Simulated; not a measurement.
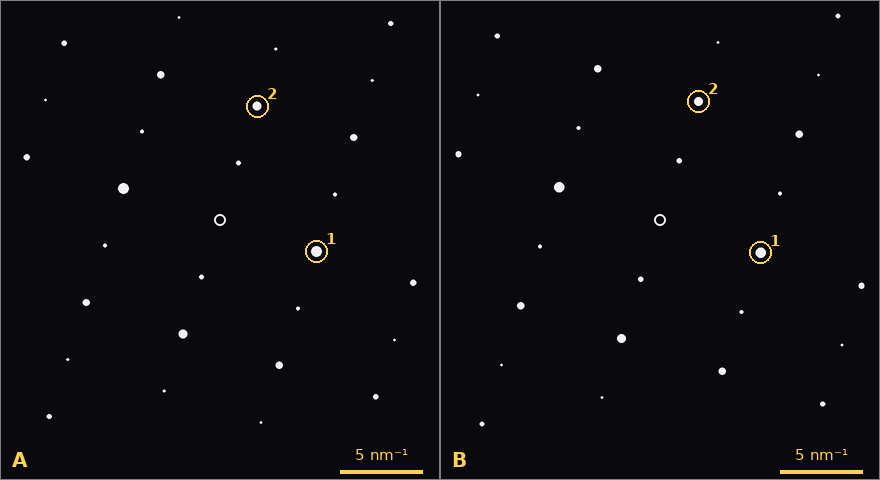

Kinematic electron diffraction patterns (300 kV, B = 0.5 Å², same scale) along [110] of the run's own cell, for the start and the end of one relaxation of BPd2 with DFT PBE, scalar-relativistic, plane waves, PAW. k mesh 18×18×18. The start is a generated model structure, and the relaxation ends in the nearest stationary point of its symmetry, not necessarily the ground state. Spot 1 is -1 1 0 and spot 2 is 0 0 2 in both.

Start structure:

```
B Pd
1.0
     1.53822    0.88809    4.64581
    -1.53822    0.88809    4.64581
     0.00000   -1.77618    4.64581
B Pd
1 2
Direct
  0.00000 0.00000 0.00000
  0.75000 0.75000 0.75000
  0.25000 0.25000 0.25000
```

**Which pattern belongs to the start structure, and which to the relaxed one?**

B is the start: its cell gives d(1) = 1.538 Å, d(2) = 1.308 Å and an angle of 90.0°. A is the relaxed structure, with d(1) = 1.605 Å (+4.4 %), d(2) = 1.360 Å (+3.9 %) and 90.0°.

**What did the relaxation do to the structure and the energy?**

The volume changed by +2.3 % to 12.99 Å³ an atom; the fractional coordinates hardly changed; the space group stayed R-3m (No. 166); the free energy fell by 14 meV an atom. Relaxed cell: a = 4.742 Å, b = 4.742 Å, c = 4.742 Å, α = 39.58°, β = 39.58°, γ = 39.58°.

The PBE cell relaxation behind this (3 atoms in its input) needed 68 s of wall time on one thread of Intel Xeon 6975P-C (Granite Rapids), with a peak memory of 0.72 GiB. The command was `dft run input.yaml --threads 1 --pin off --max-ram 2560MiB --backend cpu --events-out ev --progress --plain --runs-dir out`. The host was shared with other jobs. The program was a development build.
